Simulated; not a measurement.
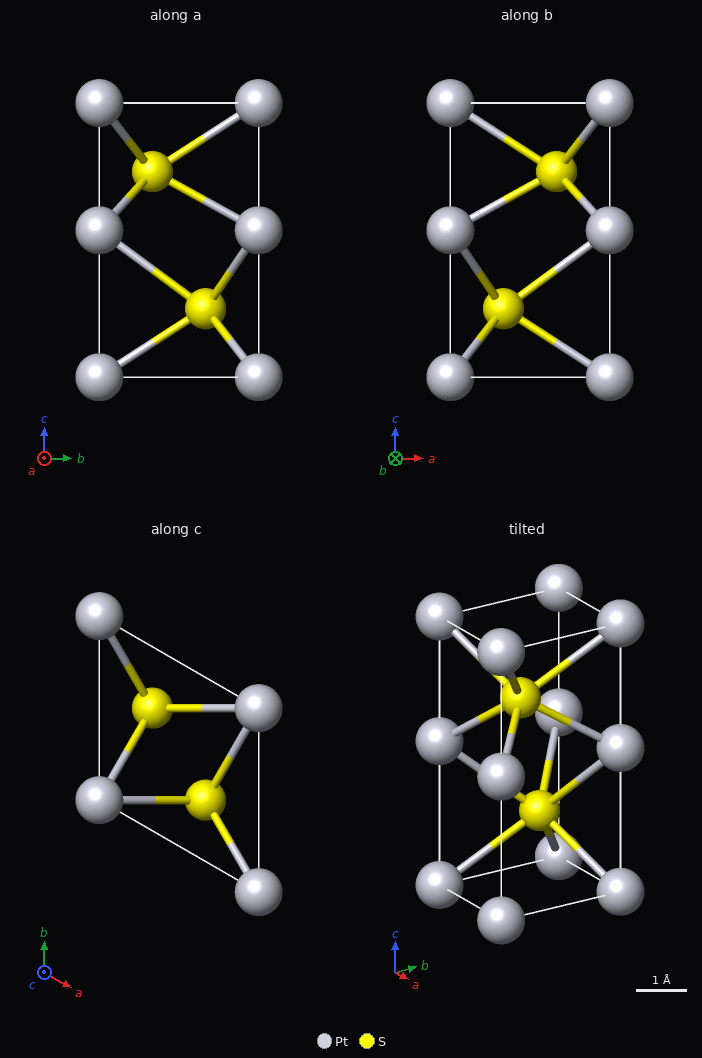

The figure gives a ball-and-stick picture of the atoms, viewed along the a axis, along the b axis, along the c axis and slightly off an axis. The conventional unit cell is drawn as a box.

Lattice parameters: a = 3.739 Å, b = 3.739 Å, c = 5.571 Å, α = 90.00°, β = 90.00°, γ = 120.00°. Put a along x and b in the xy plane.

Transcribe the picture into a POSCAR file, with free fractional coordinates to two decimals.

Answer.
```
Pt S
1.0
     3.739    0.000    0.000
    -1.869    3.238    0.000
     0.000    0.000    5.571
Pt S
2 2
Direct
  0.00 0.00 0.00
  0.00 0.00 0.54
  0.3333 0.6667 0.25
  0.6667 0.3333 0.75
```

The initial geometry was a structure type filled with these elements by a generator (whether the compound takes this form wasn't checked). The cell was then strained or its atoms displaced on purpose. It was run through an electronic-structure code as a DFT input.

At this level of theory the run's own cell isn't at rest (force components up to 2.3 eV/Å), so its distances can differ from those at equilibrium, the more so the softer the solid.

The PBE single point behind this (4 atoms in its input) needed 4.3 s on 2 threads of AMD EPYC 9R45 (Zen 5), with a peak memory of 0.52 GiB. Launch command: `dft run input.yaml --threads 2 --pin off --max-ram 2662MiB --backend cpu --events-out ev --progress --plain --runs-dir out`. The host was shared, and the program was a development build.
